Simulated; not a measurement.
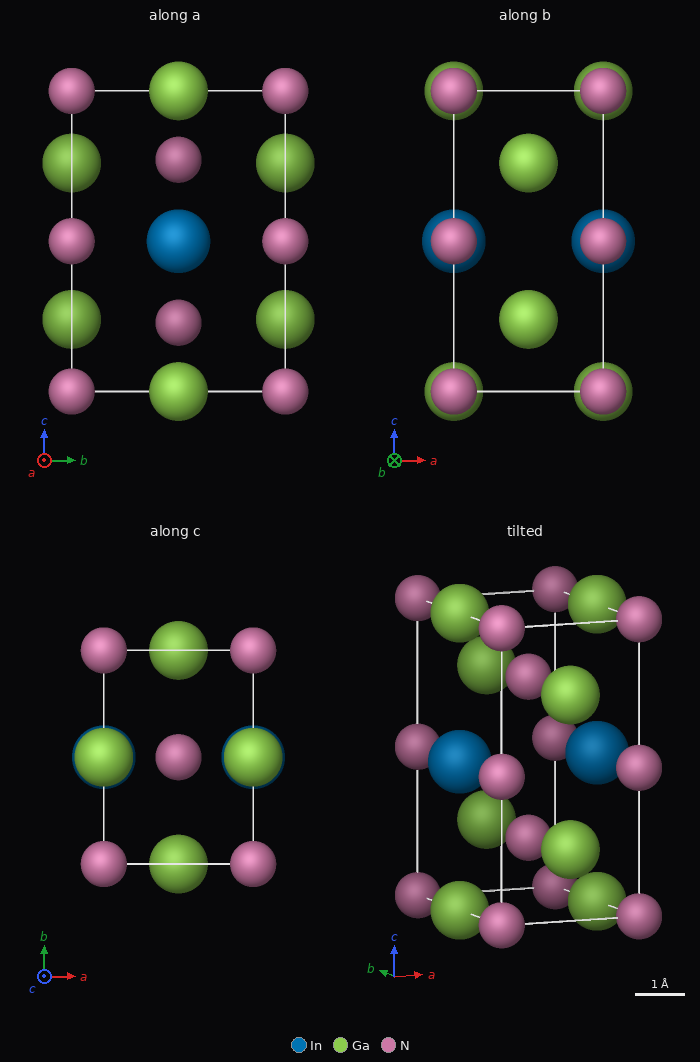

The image is a spheres-only drawing of a crystal, viewed along the a axis, along the b axis, along the c axis and slightly off an axis. One conventional unit cell is outlined, and atoms on its boundary appear in each equivalent place.

Lattice parameters: a = 3.090 Å, b = 4.421 Å, c = 6.221 Å, α = 90.00°, β = 90.00°, γ = 90.00°. Put a along x and b in the xy plane.

Q: Give the structure in the form of a POSCAR file, with free fractional coordinates to two decimals.

A:
```
In Ga N
1.0
     3.090    0.000    0.000
     0.000    4.421    0.000
     0.000    0.000    6.221
In Ga N
1 3 4
Direct
  0.00 0.50 0.50
  0.00 0.50 0.00
  0.50 0.00 0.24
  0.50 0.00 0.76
  0.00 0.00 0.00
  0.50 0.50 0.23
  0.00 0.00 0.50
  0.50 0.50 0.77
```

The structure was taken from a structure type filled with these elements by a generator (whether the compound takes this form wasn't checked). This is the structure after a relaxation with DFT PBE, scalar-relativistic, plane waves, PAW.

Cost: the PBE cell relaxation behind this (8 atoms in its input) took 2.6 min on one thread of Intel Xeon Platinum 8259CL (Skylake/Cascade Lake), with a peak memory of 0.72 GiB. The host was shared, and the program was a development build.
